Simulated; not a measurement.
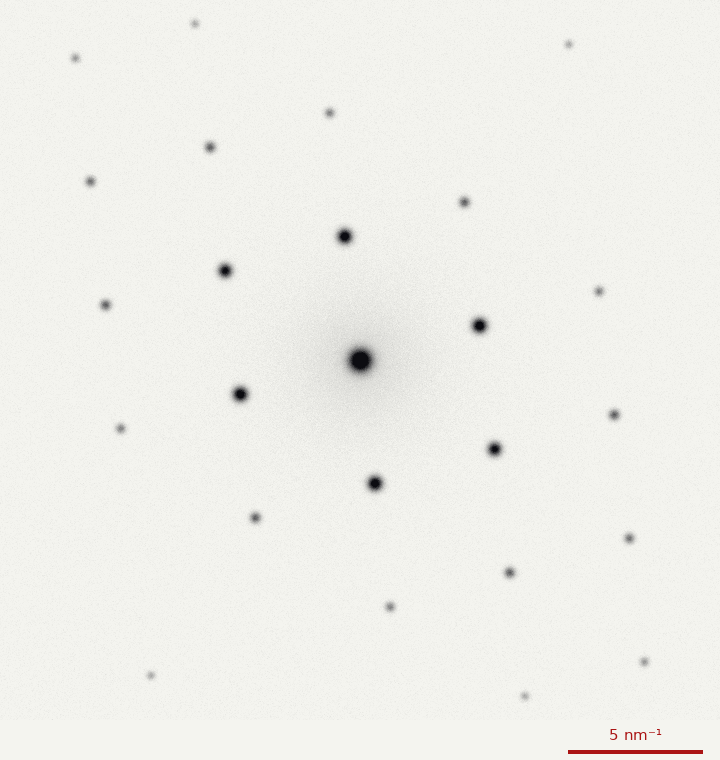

Computed electron diffraction pattern, 80 kV, single scattering only, B = 0.3 Å².

It belongs to P, space group P6_3/mmc (No. 194), a = 3.301 Å, c = 3.239 Å (hexagonal axes). Structure: the input geometry of an electronic-structure calculation (not necessarily at equilibrium); the starting structure was generated, so it need not be a known form of this composition.

### Measure the pattern against the scale bar and name the zone.

The spots form a centred rectangular net with both shortest vectors at d = 2.14 Å, 81.0° apart. They index as -1 1 1 and 0 -1 1, so the zone axis is [211] (or an equivalent direction of <211>).

### Which reflections of this zone are missing, and why?

A glide plane extinguishes reflections such as 1 1 -3, 2 -1 -3. In a thicker crystal double diffraction can put intensity into those places emptied by glide planes or screw axes that lie on the net of the visible spots, but never into those emptied by centring.

### List the strongest reflections.

Strongest reflections with d > 0.80 Å, one of each family (|F|² from tabulated Gaussian fits of the electron scattering factors, times a small damping for the curvature of the Ewald sphere):

| hkl | d (Å) | I (strongest = 100) |
| --- | --- | --- |
| 1 -1 -1 | 2.143 | 100 |
| 1 -2 0 | 1.650 | 66 |
| 2 -3 -1 | 1.025 | 11 |
| 1 0 -2 | 1.409 | 10 |
| 2 -4 0 | 0.825 | 7 |
| 2 -2 -2 | 1.072 | 4 |

Time and hardware: the calculation behind this (2 atoms in its input) took 2.4 s of wall time on 2 threads (processor not recorded). The program was a development build.
